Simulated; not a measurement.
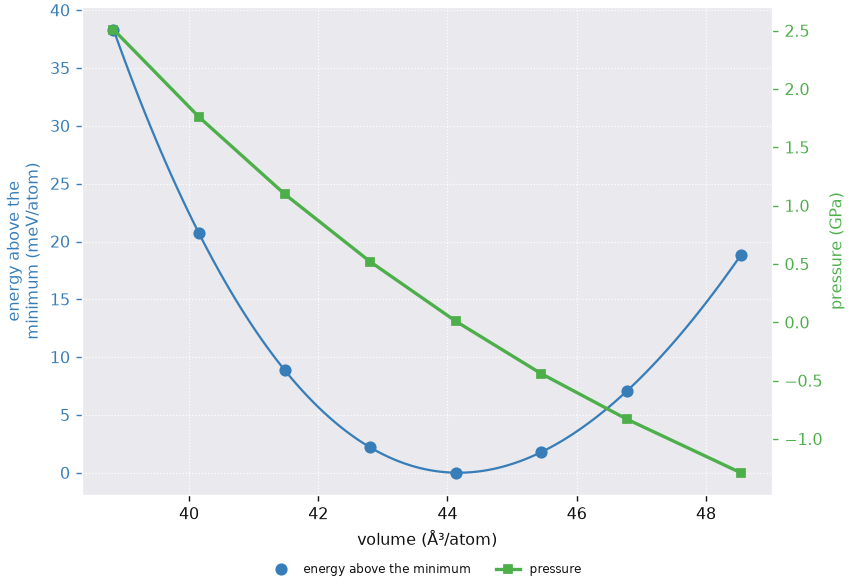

Energy above the minimum and pressure against volume for Ca, space group I4_1/amd (No. 141).

A third-order Birch–Murnaghan fit gives V0 = 44.17 Å³/atom, B0 = 15.9 GPa and B′ = 3.2. The energy above the minimum is 38.3 meV/atom at volume 38.832 Å³/atom and 18.8 meV/atom at 48.540 Å³/atom; the lowest computed point is at volume 44.127 Å³/atom (0.0 meV/atom), and no other minimum shows. The pressure falls from 2.51 GPa at volume 38.832 Å³/atom to −1.29 GPa at 48.540 Å³/atom, and changes sign near 44.2 Å³/atom. The solid is metallic at every point.

Method: third-order Birch-Murnaghan fit to density functional energies at scaled volumes of the given relaxed cell, shape and atoms relaxed at each volume (as far as symmetry leaves them free); energies count from the fitted minimum; plane waves with PAW datasets, Γ-centred k mesh. Level: PBE, no spin polarisation.

wave cutoff 420 eV; k mesh 8×8×8; occupations Gaussian; smearing width 0.1 eV.

Cell as given: a = 7.201 Å, b = 7.201 Å, c = 7.201 Å, α = 119.82°, β = 119.82°, γ = 90.31°; 6 atoms.

Wall times with 6 atoms in the input, where recorded: PBE fixed-volume relaxation (7 runs), 48 to 98 s each; PBE cell relaxation, 64 s. They ran on one thread of Arm Neoverse V1. Each time covers all that its run computed. The hosts were shared, and the program was a development build.
